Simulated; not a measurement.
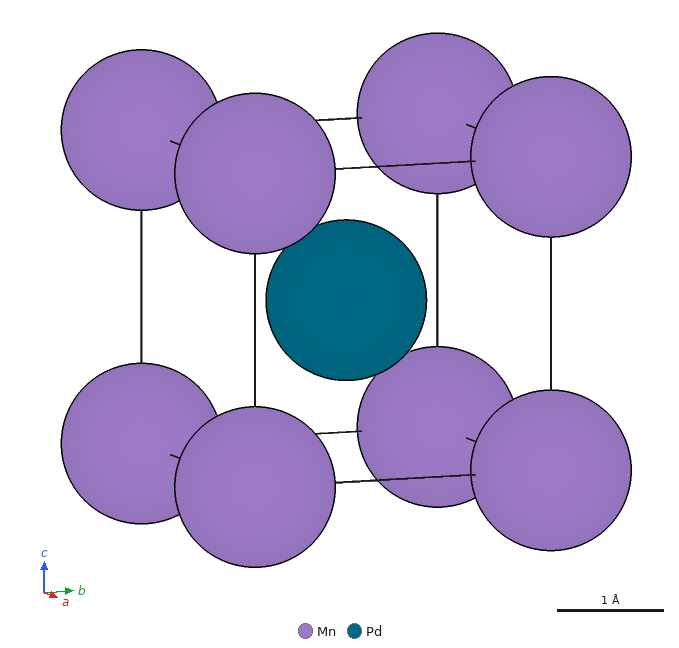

Drawn in the spheres-only manner and seen slightly off an axis. Lines trace the edges of the simulation cell.

```
CELL_PARAMETERS angstrom
3.00206 0.00000 0.00000
0.00000 3.00206 0.00000
0.00000 0.00000 3.00206
ATOMIC_POSITIONS crystal
Mn 0.00000 0.00000 0.00000
Pd 0.50000 0.50000 0.50000
```

Run with an electronic-structure code, DFT, PAW plane waves, PBE and these settings: a kinetic-energy cutoff of 420 eV, an 8×8×8 grid in reciprocal space, cold smearing of 0.04 eV, no spin polarisation (a spin-restricted run, not always the ground state).

### What charge does Bader's analysis assign to each element?

Mn +0.55 e; Pd -0.55 e.

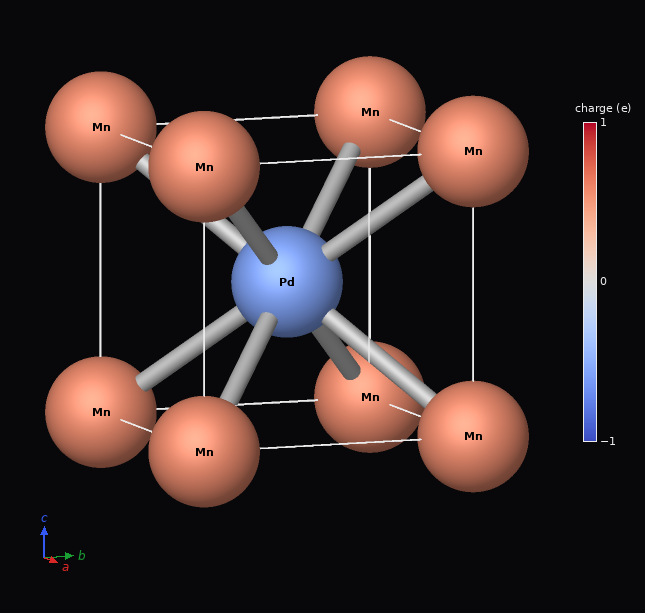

The atoms coloured by those charges.

This is a generated cell, made by putting these elements into a known structure type (the compound may or may not exist in this form), not relaxed. A calculation with the program used it as input.

Run time: the run behind this (2 atoms in its input) took 9.4 s (wall time) on one thread (processor not recorded). The program was a development build.
